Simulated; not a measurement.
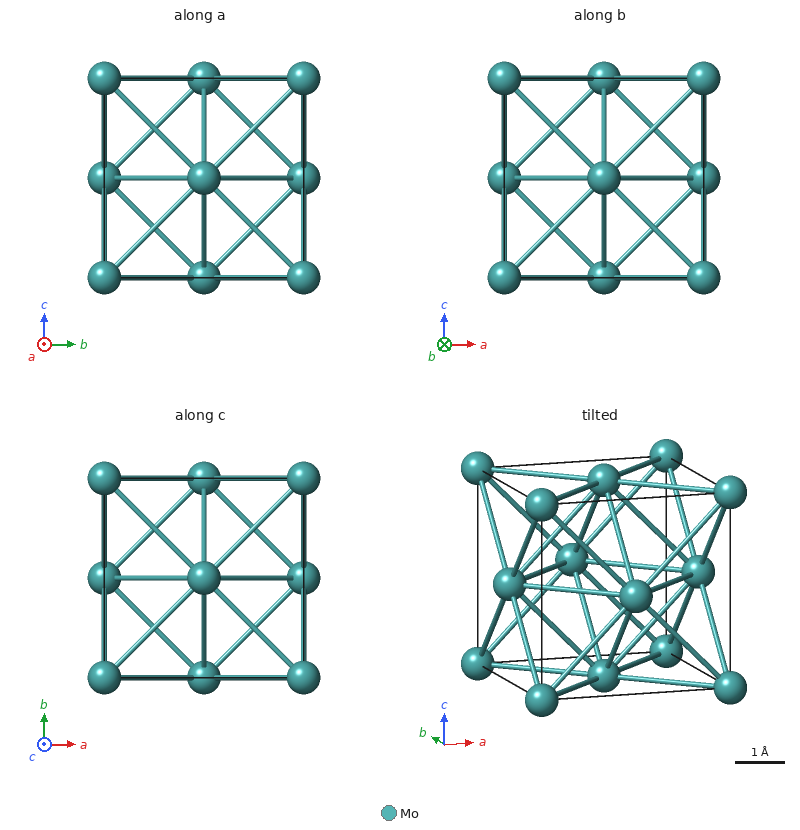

The image is a ball-and-stick drawing of a crystal, viewed along the a axis, along the b axis, along the c axis and slightly off an axis. The parallelepiped is the conventional unit cell.

Lattice parameters: a = 4.0920 Å, b = 4.0920 Å, c = 4.0920 Å, α = 90.000°, β = 90.000°, γ = 90.000°.

> Express the structure as a CIF in P1 with every atom of the cell.

```cif
data_structure
_symmetry_space_group_name_H-M 'P 1'
_symmetry_Int_Tables_number 1
_cell_length_a 4.0920
_cell_length_b 4.0920
_cell_length_c 4.0920
_cell_angle_alpha 90.000
_cell_angle_beta 90.000
_cell_angle_gamma 90.000
_cell_volume 68.52
loop_
_atom_site_label
_atom_site_type_symbol
_atom_site_fract_x
_atom_site_fract_y
_atom_site_fract_z
_atom_site_occupancy
Mo1 Mo 0.0000 0.0000 0.0000 1
Mo2 Mo 0.0000 0.5000 0.5000 1
Mo3 Mo 0.5000 0.0000 0.5000 1
Mo4 Mo 0.5000 0.5000 0.0000 1
```

The initial geometry was a structure type filled with this element by a generator (whether the element takes this form wasn't checked). Earlier steps of the study may have refined or changed the cell and positions. It went into a calculation with the program.

At this level of theory the cell isn't at rest (stretched, at -16 GPa), so its distances can differ from those at equilibrium, the more so the softer the solid.

The r2SCAN equation of state behind this took 7.8 s (wall time) on one thread of Intel Xeon Platinum 8259CL (Skylake/Cascade Lake). The command was `dft run input.yaml --threads 1 --pin off --max-ram 3584MiB --backend cpu --events-out ev --progress --plain --runs-dir out`. The host was shared, so the time is rough. The program was a development build.
